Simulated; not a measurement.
## SbPd: 9 runs along one coordinate

System: SbPd (Fm-3m, 2 atoms in the cell).
Method: DFT PBE, scalar-relativistic, plane waves, PAW, no spin polarisation.

The 9 runs differ only in the geometry, by an even scaling of the cell at fixed fractional positions. The structure was built on a prototype by a generator; it need not be a known phase.

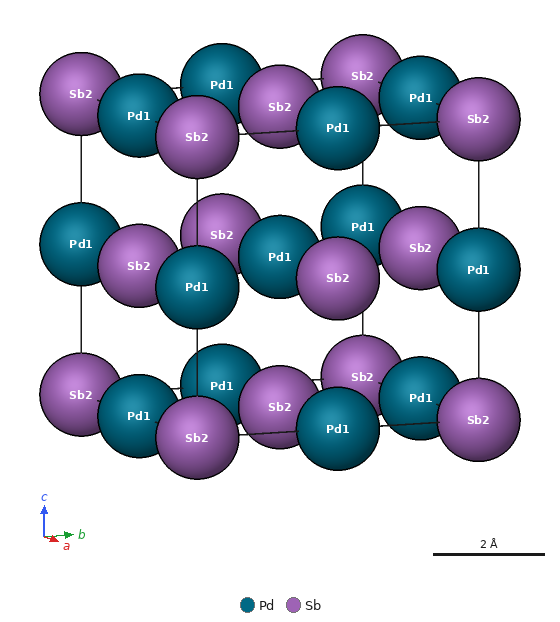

Figure 1. The structure of run 5 (spheres-only view of the cell 4 times as large as that of the calculation, set on its symmetry axes, seen slightly off an axis; atoms are numbered from 1 in the order of the input). An atom can appear more than once, as a periodic image.

## Input of run 5
```yaml
crystal:
  lattice:
    - [0.0, 2.7610972704, 2.7610972704]
    - [2.7610972704, 0.0, 2.7610972704]
    - [2.7610972704, 2.7610972704, 0.0]
  atoms:
    - { symbol: Pd, position: [0.5, 0.5, 0.5] }
    - { symbol: Sb, position: [0.0, 0.0, 0.0] }
basis:
  ecutwfc: 420
  ecutrho_ratio: 4
kpoints:
  mp_grid: { grid: [12, 12, 12] }
hamiltonian:
  xc: pbe
scf:
  occupations: { method: gaussian, width: 0.05 }
output:
  forces: true
  stress: true
  eigenvalues: true
```

Command:
```bash
dft run input.yaml --threads 2 --pin off --max-ram 2662MiB --backend cpu --events-out ev --progress --plain --runs-dir out
```

Run 7 differs from it as follows:
```diff
-    - [0.0, 2.7610972704, 2.7610972704]
-    - [2.7610972704, 0.0, 2.7610972704]
-    - [2.7610972704, 2.7610972704, 0.0]
+    - [0.0, 2.795090541, 2.795090541]
+    - [2.795090541, 0.0, 2.795090541]
+    - [2.795090541, 2.795090541, 0.0]
```

## Results, with one run withheld

```csv
run,volume per atom (Å³),"free energy per atom, from the lowest run given (meV)",pressure (GPa)
1,19.943,35.53,8.32
2,20.231,22.32,6.40
3,20.552,11.48,4.44
4,20.980,2.80,2.10
5,21.050,1.96,1.75
6,21.409,0.00,0.03
7,21.837,?,?
8,22.907,27.58,−5.55
9,23.549,53.50,−7.32
```

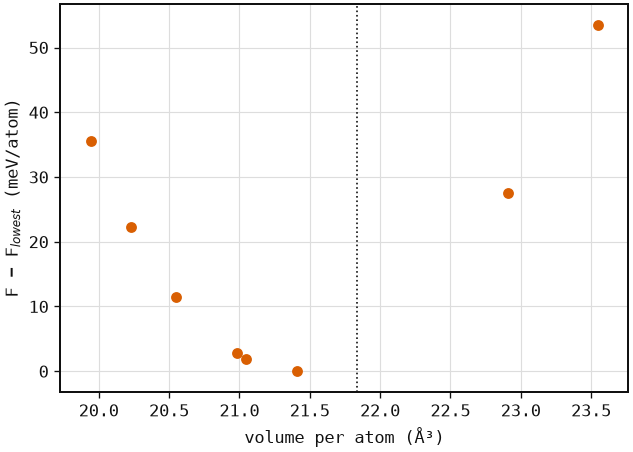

Figure 2. Free energy per atom of the runs given; the dotted line marks run 7.

Fit the runs given and predict run 7.

A cubic polynomial in V^(−2/3) (the Birch–Murnaghan form), fitted to the 8 runs given, misses them by at most 0.02 meV per atom. With x = V^(−2/3) − 0.13025 Å⁻², it reads F = 0.27499 + 1016.4 x + 8.7761e+05 x² + 3.234e+06 x³ (meV per atom). At run 7 it gives 2.40 meV per atom, and the run itself gives 2.41. The slope of the fit gives a pressure −dF/dV of −1.81 GPa there, and the run prints −1.80 GPa. The fit has its minimum at 21.416 Å³ per atom, where V d²F/dV² gives 97.5 GPa: the bulk modulus at this level, since symmetry fixes the shape and the positions.

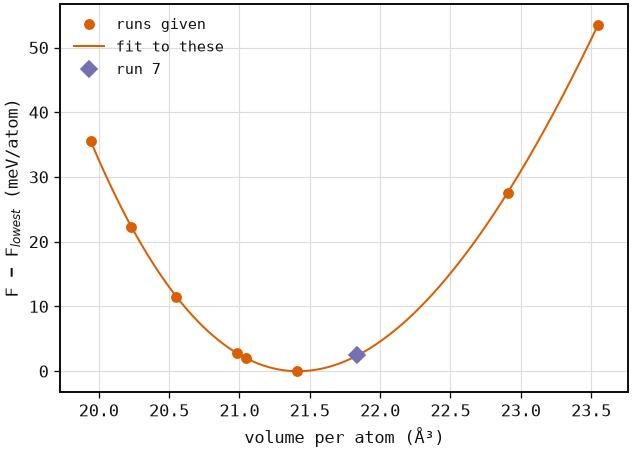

Figure 3. The fit and the withheld run.

## Output, shortened to warnings, some set-up lines, iterations and results (run 7)
```
Basis set: ecut = 420 eV, 869 PW (Γ), exchange–correlation on 54×54×54 points (8 copies of the dense FFT grid, shifted against one another)
Symmetry: 48 space group operations
k-points: 72 of 1728
Initial density: superposition of atomic densities (neutral atoms: chi_scale 0, normalization atom), corrected by the library's trained network
[...]
SCF iter   1: F=—  HF=-13457.805651 eV  |F-HF|=—  |Δ(HF+E_count)|=         —  Δρ=1.54e-3  dr2=2.54e-4  ethr=1.77e-3  ⟨swp⟩=5.8  Hψ=7049  notcnv=0
SCF iter   2: F=—  HF=-13457.805907 eV  |F-HF|=—  |Δ(HF+E_count)|=   2.56e-4  Δρ=8.45e-4  dr2=9.20e-5  ethr=7.68e-7  ⟨swp⟩=3.0  Hψ=3409  notcnv=0
SCF iter   3: F=—  HF=-13457.806040 eV  |F-HF|=—  |Δ(HF+E_count)|=   1.34e-4  Δρ=1.32e-4  dr2=7.27e-6  ethr=2.79e-7  ⟨swp⟩=2.0  Hψ=1976  notcnv=0
SCF iter   4: F=—  HF=-13457.806041 eV  |F-HF|=—  |Δ(HF+E_count)|=   1.24e-6  Δρ=6.41e-5  dr2=2.09e-6  ethr=2.20e-8  ⟨swp⟩=2.0  Hψ=1986  notcnv=0
SCF iter   5: F=—  HF=-13457.806042 eV  |F-HF|=—  |Δ(HF+E_count)|=   1.15e-7  Δρ=4.20e-5  dr2=7.69e-7  ethr=6.34e-9  ⟨swp⟩=2.1  Hψ=1980  notcnv=0
SCF iter   6: F=-13457.806042 eV  HF=-13457.806041 eV  |F-HF|=4.63e-8  |Δ(HF+E_count)|=   5.18e-8  Δρ=8.58e-6  dr2=1.60e-8  ethr=3.03e-10  ⟨swp⟩=5.2  Hψ=6977  notcnv=0
SCF 1 converged in 6 iterations: F = -13457.806042 eV  dr2 = 1.60e-8
SCF converged after 6 iterations
Free energy (F): -13457.806042 eV
Harris-Foulkes:  -13457.806041 eV  (|F-HF|=4.63e-8)
Internal energy: -13457.804051 eV  (E = F + TS)
E sigma→0 (E₀):  -13457.805046 eV
Entropy (-TS):   -0.001991 eV (-0.995 meV/atom)
Fermi energy:    13.545715 eV
--- Per-component energies (eV) ---
  E_band       = -367.978370
  E_kinetic    = 721.876196
  E_local      = -3716.234813  (includes V_loc(G=0)·N_el)
  E_nonlocal   = 580.238987
  E_hartree    = 1590.429363
  E_xc         = -307.085229
  E_vxc        = -307.852570  (∫ρ·V_xc dr)
  E_paw        = -8327.270344  (= ΣΔE_a)
  E_vpaw       = -826.863350  (= ΣTr[D̂ρ^β])
  E_aug_tail   = 0.000194  (compensation charges beyond the density's cutoff)
  E_ewald      = -3999.758406
  E_smearing   = -0.001991  (= −TS)
  E_closure    = 0.000000  (closes the sum)
  Σ components = -13457.806042   (vs F -13457.806042, Δ=0.00e0)
--- Forces (eV/Å), atoms counted from 1 ---
  atom   1  Pd     0.00000000    -0.00000000    -0.00000000
  atom   2  Sb    -0.00000000     0.00000000     0.00000000
  max |Σ_I F_I| component: 1.68e-28 eV/Å
--- Stress (GPa, compression-positive) ---
       -1.802717       0.000000      -0.000000
        0.000000      -1.802717      -0.000000
       -0.000000      -0.000000      -1.802717
  P = ⅓ Tr σ = -1.8027 GPa (-18.027 kbar)
```

Cost: 9 timed runs behind this (PBE single point; inputs of 2 atoms) took 1.4 to 1.6 s of wall time each (median 1.5 s), on 2 threads of Arm Neoverse V2. The hosts were shared with other jobs. The program was a development build.
